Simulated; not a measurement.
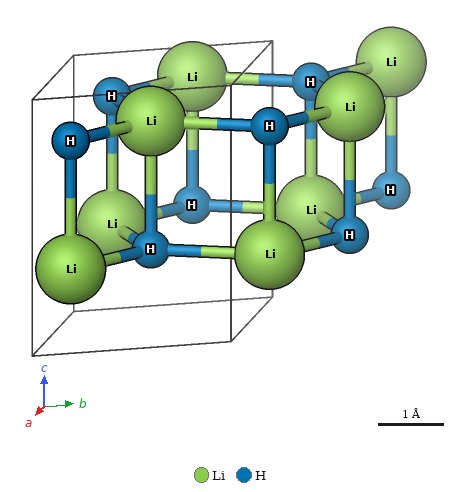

Figure 1. The starting structure (ball-and-stick view of the cell of the calculation, repeated 2 × 2 × 1, seen slightly off an axis). An atom can appear more than once, as a periodic image.

LiH: geometry relaxation

The run: geometry relaxation of LiH (P6₃/mmc, 4 atoms in the cell). Method and program: DFT, r2SCAN, plane waves, PAW, no spin polarisation.

The structure was built on a prototype by a generator. The geometry comes from this level: PBE.

## Input
```yaml
crystal:
  lattice:
    - [3.2555995101, 0.0, 0.0]
    - [-1.627799755, 2.8194318803, 0.0]
    - [0.0, 0.0, 4.0723651787]
  atoms:
    - { symbol: Li, position: [0.3333333333, 0.6666666667, -0.0625138254] }
    - { symbol: Li, position: [0.6666666667, 0.3333333333, 0.4374861746] }
    - { symbol: H, position: [0.3333333333, 0.6666666667, 0.4375138254] }
    - { symbol: H, position: [0.6666666667, 0.3333333333, 0.9375138254] }
kpoints:
  mp_grid: { grid: [12, 12, 6] }
hamiltonian:
  xc: r2scan
scf:
  occupations: { method: fermi_dirac, width: 0.02 }
relax:
  f_tol: 0.005
  cell: {}
output:
  write_density: true
  write_potential: true
  elf: true
  volumetric_format: npy
```

Machine: 2 threads of Intel Xeon (Granite Rapids), 32 GiB of memory available, shared host.

Run as:
```bash
dft run input.yaml --threads 2 --pin off --max-ram 2211MiB --backend cpu --events-out ev --progress --plain --runs-dir out
```

## The program's output
```
Engine: dft, x86_64-unknown-linux-gnu
Pseudopotentials: kind: paw
Pseudopotential: Li, paw, valence charge 3, recommended cutoff 500 eV (meta_gga), Li.paw
Pseudopotential: H, paw, valence charge 1, recommended cutoff 500 eV (meta_gga), H.paw
Functional definition: r2SCAN
  parameter k0 = 0.174
  parameter k1 = 0.065
  parameter a1 = 4.9479
  exchange = r2scan_x(k0 = k0, k1 = k1, a1 = a1)
  correlation = r2scan_c
Crystal: 4 atoms, lattice volume = 37.380 Å³
Basis set: ecut = 500 eV, 933 PW (Γ), exchange–correlation on 96×96×120 points (64 copies of the dense FFT grid, shifted against one another)
Bands: 8, of which v1, the nominal top of the filled ones, is band 4 counted from 1 (3 counted from 0)
Symmetry: 12 space group operations
Space group: P63mc (ITA 186), of the structure as read, at distance tolerance 3.3e-5 Å
k-points: 76 of 864 (time reversal used)
Non-local potential: Li, projectors of the file, l = 0: 3, l = 1: 2, l = 2: 1
Non-local potential: H, projectors of the file, l = 0: 2, l = 1: 1
PAW form: soft (Blöchl's): semilocal exchange-correlation on the pseudo side does not see the compensation charge
PAW one-centre angular grid: Li, 302 points (default); XC on 327 of its mesh's 2665 points in the sphere
PAW one-centre angular grid: H, 302 points (default); XC on 160 Gauss nodes
Initial density: superposition of atomic densities (neutral atoms: chi_scale 0, normalization atom), corrected by the library's trained network
Initial wavefunctions: pseudopotential atomic-orbital guess
Functional: x = r2scan, c = r2scan; τ floored in thin density (d = 2e-4 eV/Å³)
SCF iter   1: F=—  HF=-443.911396 eV  |F-HF|=—  |Δ(HF+E_count)|=         —  Δρ=2.94e-3  dr2=2.48e-3  dr2_τ=4.20e-3  ethr=1.77e-3  ⟨swp⟩=4.8  Hψ=3904  notcnv=0
preconditioner: auto → none  [insulator: Δε(μ)=2.185 eV  Ē_g=10.604 eV  σ=0.020 eV  W_gap=1.00  n_scr=2 (ndim 8)  ℏωp=12.1 eV  f_vac=0.000  D(μ)=0.00/eV (n_scr^D=0)  ε∞_Penn≈2.3]
SCF iter   2: F=—  HF=-443.939368 eV  |F-HF|=—  |Δ(HF+E_count)|=   2.80e-2  Δρ=2.00e-3  dr2=1.65e-3  dr2_τ=1.81e-5  ethr=3.10e-5  ⟨swp⟩=3.0  Hψ=2090  notcnv=0
SCF iter   3: F=—  HF=-443.939953 eV  |F-HF|=—  |Δ(HF+E_count)|=   5.85e-4  Δρ=1.17e-3  dr2=4.75e-4  dr2_τ=8.84e-6  ethr=2.06e-5  ⟨swp⟩=2.0  Hψ=1066  notcnv=0
SCF iter   4: F=—  HF=-443.939970 eV  |F-HF|=—  |Δ(HF+E_count)|=   1.70e-5  Δρ=3.52e-4  dr2=3.73e-5  dr2_τ=9.41e-7  ethr=5.94e-6  ⟨swp⟩=2.8  Hψ=1045  notcnv=0
SCF iter   5: F=—  HF=-443.939975 eV  |F-HF|=—  |Δ(HF+E_count)|=   4.73e-6  Δρ=4.48e-5  dr2=8.38e-7  dr2_τ=8.76e-9  ethr=4.66e-7  ⟨swp⟩=2.0  Hψ=758  notcnv=0
SCF iter   6: F=-443.939975 eV  HF=-443.939975 eV  |F-HF|=7.06e-9  |Δ(HF+E_count)|=   2.20e-7  Δρ=1.15e-5  dr2=5.36e-8  dr2_τ=4.59e-10  ethr=1.25e-9  ⟨swp⟩=4.7  Hψ=2612  notcnv=0
SCF 1 converged in 6 iterations: F = -443.939975 eV  dr2 = 5.36e-8
  greatest PAW one-centre occupation: 0.999 electrons in one spin orbital (limit 2), on the Li atom at site 0 (counted from 0), in its partial waves of l = 0
relax step   1: F+E_penalty+E_count = -443.93997477 eV  Δ(F+E_penalty+E_count) = +0.000e0 eV  max|allowed force component| = 7.007e-5 eV/Å  Δτ_max = 0.0000 Å  P = -0.032 GPa  Ω = 37.380 Å³  (6 SCF iters, dr2 threshold 1.00e-7 eV, accepted)
Crystal: 4 atoms, lattice volume = 37.349 Å³
Initial density: handed on by an earlier stage of this run
Initial wavefunctions: those handed on with the density
iter 1 solved again at ethr=2.94e-8 eV; its pass at ethr=3.10e-3 eV (dr2=2.35e-6 eV) is discarded
SCF iter   1: F=—  HF=-443.939997 eV  |F-HF|=—  |Δ(HF+E_count)|=         —  Δρ=7.59e-5  dr2=2.36e-6  dr2_τ=3.64e-7  ethr=2.94e-8  ⟨swp⟩=2.1  Hψ=4711  notcnv=0
preconditioner: auto → none  [insulator: Δε(μ)=2.343 eV  Ē_g=10.657 eV  σ=0.020 eV  W_gap=1.00  n_scr=2 (ndim 8)  ℏωp=12.2 eV  f_vac=0.000  D(μ)=0.00/eV (n_scr^D=0)  ε∞_Penn≈2.3]
SCF iter   2: F=—  HF=-443.939998 eV  |F-HF|=—  |Δ(HF+E_count)|=   1.73e-6  Δρ=3.16e-5  dr2=4.27e-7  dr2_τ=2.77e-9  ethr=2.94e-8  ⟨swp⟩=2.0  Hψ=706  notcnv=0
SCF iter   3: F=-443.939998 eV  HF=-443.939998 eV  |F-HF|=4.17e-9  |Δ(HF+E_count)|=   4.55e-8  Δρ=4.53e-6  dr2=5.12e-9  dr2_τ=1.54e-10  ethr=3.51e-10  ⟨swp⟩=5.0  Hψ=2672  notcnv=0
SCF 2 converged in 3 iterations: F = -443.939998 eV  dr2 = 5.12e-9
  greatest PAW one-centre occupation: 0.999 electrons in one spin orbital (limit 2), on the Li atom at site 1 (counted from 0), in its partial waves of l = 0
relax step   2: F+E_penalty+E_count = -443.93999833 eV  Δ(F+E_penalty+E_count) = -2.356e-5 eV  max|allowed force component| = 4.836e-5 eV/Å  Δτ_max = 0.0000 Å  P = -0.007 GPa  Ω = 37.349 Å³  energy of the carried Pulay correction = +6.291e-6 eV  (3 SCF iters, dr2 threshold 2.81e-8 eV, accepted)
Initial wavefunctions: pseudopotential atomic-orbital guess (no wavefunctions were taken with the density)
iter 1 solved again at ethr=2.02e-9 eV; its pass at ethr=3.10e-3 eV (dr2=1.62e-7 eV) is discarded
SCF iter   1: F=—  HF=-443.939992 eV  |F-HF|=—  |Δ(HF+E_count)|=         —  Δρ=5.05e-6  dr2=5.52e-9  dr2_τ=2.61e-10  ethr=2.02e-9  ⟨swp⟩=3.0  Hψ=5683  notcnv=0
preconditioner: auto → none  [insulator: Δε(μ)=2.342 eV  Ē_g=10.656 eV  σ=0.020 eV  W_gap=1.00  n_scr=2 (ndim 8)  ℏωp=12.2 eV  f_vac=0.000  D(μ)=0.00/eV (n_scr^D=0)  ε∞_Penn≈2.3]
SCF iter   2: F=—  HF=-443.939992 eV  |F-HF|=—  |Δ(HF+E_count)|=   4.64e-9  Δρ=2.43e-6  dr2=1.34e-9  dr2_τ=6.45e-11  ethr=6.90e-11  ⟨swp⟩=2.0  Hψ=732  notcnv=0
SCF iter   3: F=-443.939992 eV  HF=-443.939992 eV  |F-HF|=4.38e-12  |Δ(HF+E_count)|=  9.99e-10  Δρ=1.05e-7  dr2=3.90e-12  dr2_τ=9.05e-14  ethr=1.00e-12  ⟨swp⟩=3.7  Hψ=2381  notcnv=0
SCF 3 converged in 3 iterations: F = -443.939992 eV  dr2 = 3.90e-12
relax step   3: F+E_penalty+E_count = -443.93999207 eV  Δ(F+E_penalty+E_count) = +6.263e-6 eV  max|allowed force component| = 4.872e-5 eV/Å  Δτ_max = 0.0000 Å  P = -0.007 GPa  Ω = 37.349 Å³  stress off target by 4.55e-2 GPa  SCF on the basis re-selected at this cell (its energy is not comparable with the rows above)  (3 SCF iters)
```

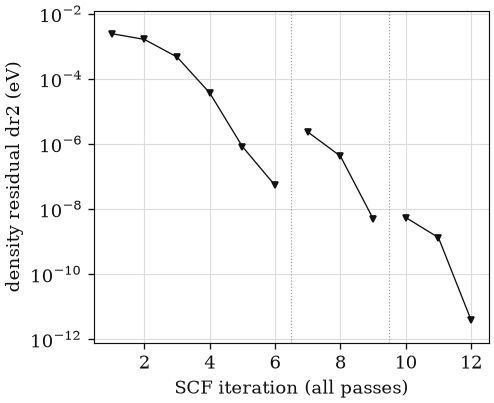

Figure 2. Convergence of the self-consistent field: density residual dr2 against the SCF iteration. The dotted lines part the SCF passes of the relaxation: geometry steps, rejected trials and re-solves on a re-selected basis. The passes take 6, 3 and 3 iterations.

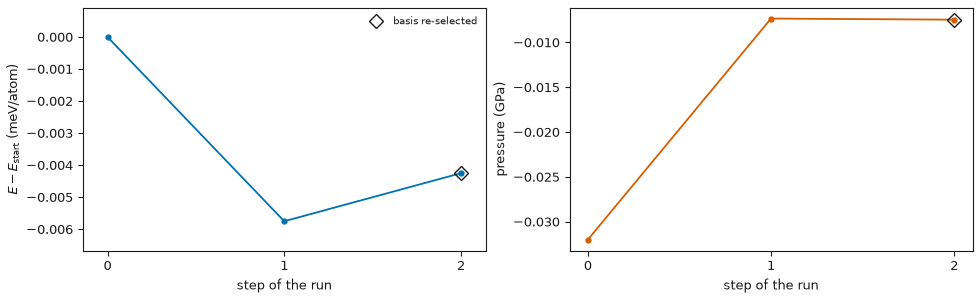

Figure 3. Progress of the relaxation, step by step (the first geometry is step 0 here and step 1 in the log). The energy falls by next to nothing (0.0 meV per atom) in 1 geometry step. Pressure: −0.03 GPa at the start and −0.01 GPa at the end. The atoms keep their places relative to the cell (all moves are under 0.005 Å). A last SCF at the same geometry on a re-selected plane-wave basis shifts the energy by +0.0 meV per atom.

```
basis re-selected at this cell: Δ(F+E_penalty+E_count) = +6.263e-6 eV, ΔP = -0.000 GPa vs the last step (what re-selecting the basis moved, of the pressure what is left beyond the Pulay correction that the steps carried, after the strain that the cell walked since its last selection, with what the two solves' SCF thresholds leave and, on support functions, any second-order correction that the steps lacked; it is no measure of the basis error at this ecutwfc). This SCF's stress stands 4.55e-2 GPa from its target on what of the cell is left free (relax.cell.stress_tol is 5.00e-2 GPa) and its largest allowed force component is 4.87e-5 eV/Å (relax.f_tol is 5.00e-3 eV/Å): within both
SCF converged after 3 iterations
Free energy (F): -443.939992 eV
Harris-Foulkes:  -443.939992 eV  (|F-HF|=4.38e-12)
Internal energy: -443.939992 eV  (E = F + TS)
E sigma→0 (E₀):  -443.939992 eV
Fermi energy:    1.288946 eV
--- Per-component energies (eV) ---
  E_band       = -193.042799
  E_kinetic    = 72.313476
  E_local      = -274.838866  (includes V_loc(G=0)·N_el)
  E_nonlocal   = -63.477949
  E_hartree    = 79.743439
  E_xc         = -39.918384
  E_vxc        = -56.020226  (∫ρ·V_xc dr)
  E_paw        = -44.757433  (= ΣΔE_a)
  E_vpaw       = -33.307022  (= ΣTr[D̂ρ^β])
  E_aug_tail   = -0.001101  (compensation charges beyond the density's cutoff)
  E_vtau       = 2.802014  (kinetic-family band-sum trace: ∫τ·v_τ [+ j·A + Jᵃ·Aᵃ] dr)
  E_ewald      = -173.003174
  E_smearing   = -0.000000  (= −TS)
  E_closure    = -0.000000  (closes the sum)
  Σ components = -443.939992   (vs F -443.939992, Δ=0.00e0)
--- Forces (eV/Å), atoms counted from 1 ---
  atom   1  Li     0.00000000    -0.00000000     0.00004793
  atom   2  Li    -0.00000000     0.00000000     0.00004793
  atom   3  H      0.00000000    -0.00000000    -0.00004952
  atom   4  H      0.00000000     0.00000000    -0.00004952
  max |Σ_I F_I| component: 3.18e-6 eV/Å
--- Stress (GPa, compression-positive) ---
        0.011584       0.000000       0.000000
        0.000000       0.011584      -0.000000
        0.000000      -0.000000      -0.045533
  P = ⅓ Tr σ = -0.0075 GPa (-0.075 kbar)
--- Band table (eV; the first three rows and the last of 76) ---
  k-point 0: bands = ["-45.7873", "-45.7311", "-5.2213", "0.1192", "3.7777", "11.7373", "11.7373", "12.4284"]
  k-point 1: bands = ["-45.7835", "-45.7348", "-5.0492", "-0.8900", "5.2017", "11.9870", "11.9870", "12.3130"]
  k-point 2: bands = ["-45.7731", "-45.7449", "-4.5271", "-2.3989", "7.8494", "11.8636", "12.7289", "12.7289"]
  k-point 75: bands = ["-45.7507", "-45.7507", "-2.0574", "-2.0574", "4.7783", "4.7783", "7.8027", "7.8027"]
--- Relaxed structure (2 steps of the walk, 2 accepted, 1 SCFs on fresh bases) ---
  F+E_penalty+E_count = -443.93999207 eV   max|allowed force component| = 4.872e-5 eV/Å   (the final SCF, on the basis selected at the relaxed cell)
  cell:  # Å, volume = 37.3492 Å³
    - [3.2558279322581867, -2.88695453065584e-11, -5.3791348062494207e-20]
    - [-1.6279139661040916, 2.8196296997009846, 2.6895674030834903e-20]
    - [-6.728653573181708e-20, 1.2510447082360082e-33, 4.06844307052697]
  atoms:
    - { symbol: Li, position: [0.3333333333333333, 0.6666666666666665, -0.06250934825294763] }
    - { symbol: Li, position: [0.6666666666666666, 0.3333333333333333, 0.4374906517470524] }
    - { symbol: H, position: [0.3333333333333333, 0.6666666666666665, 0.4375093482529476] }
    - { symbol: H, position: [0.6666666666666666, 0.3333333333333333, 0.9375093482529474] }
```

## File rho_z.tsv
```
# z_ang	rho[e/angstrom^3]
# format = dft-planar-average/11
# lattice	3.255827932	-0.000000000	-0.000000000
# lattice	-1.627913966	2.819629700	0.000000000
# lattice	-0.000000000	0.000000000	4.068443071
# sites	4
# site	3	0.000000000	1.879753133	-0.254315725
# site	3	1.627913966	0.939876567	1.779905811
# site	1	0.000000000	1.879753133	1.779981876
# site	1	1.627913966	0.939876567	3.814203411
0.000000	3.496742e-1
0.135615	2.063773e-1
0.271230	1.209454e-1
0.406844	8.610463e-2
0.542459	7.156945e-2
0.678074	6.477575e-2
0.813689	6.407148e-2
0.949303	6.924108e-2
1.084918	8.143552e-2
1.220533	1.087621e-1
1.356148	1.789448e-1
1.491762	3.104727e-1
1.627377	4.628194e-1
1.762992	5.442095e-1
1.898607	4.935135e-1
2.034222	3.496742e-1
2.169836	2.063773e-1
2.305451	1.209454e-1
2.441066	8.610463e-2
2.576681	7.156945e-2
2.712295	6.477575e-2
2.847910	6.407148e-2
2.983525	6.924108e-2
3.119140	8.143552e-2
3.254754	1.087621e-1
3.390369	1.789448e-1
3.525984	3.104727e-1
3.661599	4.628194e-1
3.797214	5.442095e-1
3.932828	4.935135e-1
```

## File v_z.tsv
```
# z_ang	v_es[eV]	v_tot[eV]
# format = dft-planar-average/11
# xc	r2scan
# density_cutoff_ev	2000
# datasets	Li=:simpson_from_first_knot:soft	H=:simpson_from_first_knot:soft
# lattice	3.255827932	-0.000000000	-0.000000000
# lattice	-1.627913966	2.819629700	0.000000000
# lattice	-0.000000000	0.000000000	4.068443071
# sites	4
# site	3	0.000000000	1.879753133	-0.254315725
# site	3	1.627913966	0.939876567	1.779905811
# site	1	0.000000000	1.879753133	1.779981876
# site	1	1.627913966	0.939876567	3.814203411
0.000000	-1.991581e0	-1.087717e1
0.135615	-2.977352e-1	-8.416510e0
0.271230	1.061186e0	-6.377596e0
0.406844	2.088854e0	-4.980902e0
0.542459	2.679354e0	-4.068430e0
0.678074	2.884705e0	-3.347528e0
0.813689	2.910624e0	-3.213523e0
0.949303	2.751034e0	-3.886407e0
1.084918	2.287825e0	-4.705963e0
1.220533	1.343088e0	-5.986344e0
1.356148	8.391018e-2	-7.828583e0
1.491762	-1.564781e0	-1.029153e1
1.627377	-3.124106e0	-1.234947e1
1.762992	-3.899704e0	-1.337938e1
1.898607	-3.417866e0	-1.273088e1
2.034222	-1.991581e0	-1.087717e1
2.169836	-2.977352e-1	-8.416510e0
2.305451	1.061186e0	-6.377596e0
2.441066	2.088854e0	-4.980902e0
2.576681	2.679354e0	-4.068430e0
2.712295	2.884705e0	-3.347528e0
2.847910	2.910624e0	-3.213523e0
2.983525	2.751034e0	-3.886407e0
3.119140	2.287825e0	-4.705963e0
3.254754	1.343088e0	-5.986344e0
3.390369	8.391018e-2	-7.828583e0
3.525984	-1.564781e0	-1.029153e1
3.661599	-3.124106e0	-1.234947e1
3.797214	-3.899704e0	-1.337938e1
3.932828	-3.417866e0	-1.273088e1
```

## Trajectory as extended XYZ (Å, eV, eV/Å), 3 frames, from step=1 to step=3
```
4
Lattice="3.2556 0.0000 0.0000 -1.6278 2.8194 0.0000 0.0000 0.0000 4.0724" Properties=species:S:1:pos:R:3:forces:R:3 step=1 energy=-443.93998 pressure_GPa=-0.03
Li    0.0000    1.8796   -0.2546    0.0000   0.0000   0.0001
Li    1.6278    0.9398    1.7816    0.0000   0.0000   0.0001
H     0.0000    1.8796    1.7817    0.0000   0.0000  -0.0001
H     1.6278    0.9398    3.8179    0.0000   0.0000  -0.0001
4
Lattice="3.2558 0.0000 0.0000 -1.6279 2.8196 0.0000 0.0000 0.0000 4.0684" Properties=species:S:1:pos:R:3:forces:R:3 step=2 energy=-443.94000 pressure_GPa=-0.01
Li    0.0000    1.8798   -0.2543    0.0000   0.0000   0.0000
Li    1.6279    0.9399    1.7799    0.0000   0.0000   0.0000
H     0.0000    1.8798    1.7800    0.0000   0.0000   0.0000
H     1.6279    0.9399    3.8142    0.0000   0.0000   0.0000
4
Lattice="3.2558 0.0000 0.0000 -1.6279 2.8196 0.0000 0.0000 0.0000 4.0684" Properties=species:S:1:pos:R:3:forces:R:3 step=3 energy=-443.93999 pressure_GPa=-0.01
Li    0.0000    1.8798   -0.2543    0.0000   0.0000   0.0000
Li    1.6279    0.9399    1.7799    0.0000   0.0000   0.0000
H     0.0000    1.8798    1.7800    0.0000   0.0000  -0.0001
H     1.6279    0.9399    3.8142    0.0000   0.0000  -0.0001
```

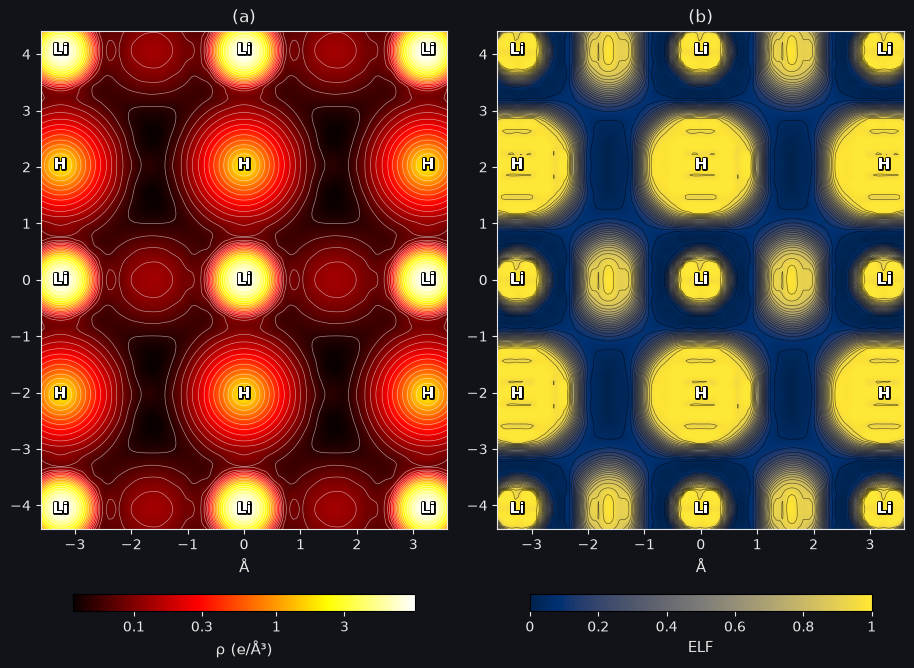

Figure 4. (a) valence electron density; (b) ELF on the (010) plane of the conventional cell. Atoms in the plane: Li and H. Away from the nuclei the density in this plane falls to 0.04 e/Å³ at its lowest. The strong features right at Li lie inside the PAW spheres (semicore, d or f shells) and say nothing about bonding. The fields are those of the smooth PAW valence density.

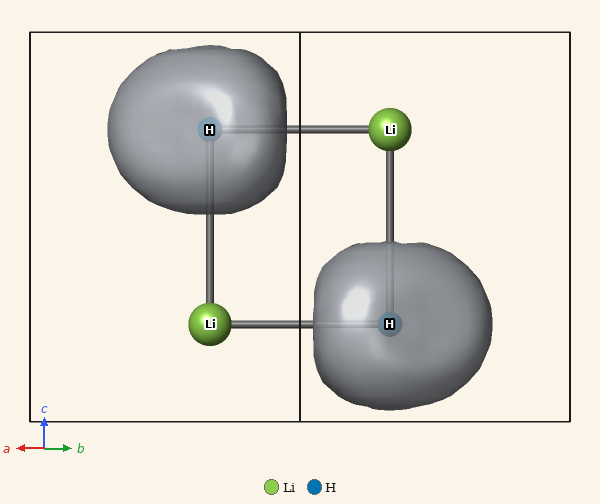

Figure 5. Isosurface of the ELF at 0.85 (grey), seen along [110]. Core shells and regions of very low density are left out. Sticks mark near contacts. The outline is the cell set on symmetry axes. Values along some short contacts: Li–H (1.88 Å): the ELF climbs to about 1 towards the hydrogen.

## Summary

- outcome: converged
- space group (tolerance 0.01 Å): P6₃/mmc (194)
- electrons treated: 8
- free energy: −443.9400 eV
- Fermi energy: 1.289 eV
- gap on the k-point mesh: 2.34 eV
- pressure: −0.01 GPa
- final volume: 37.35 Å³
- largest force (length of the vector) at the end: under 0.001 eV/Å
- final cell: a = 3.256 Å, b = 3.256 Å, c = 4.068 Å, α = 90.00°, β = 90.00°, γ = 120.00°
- wall time: 4.5 s (CPU time 8.5 s)
- peak memory: 0.43 GiB
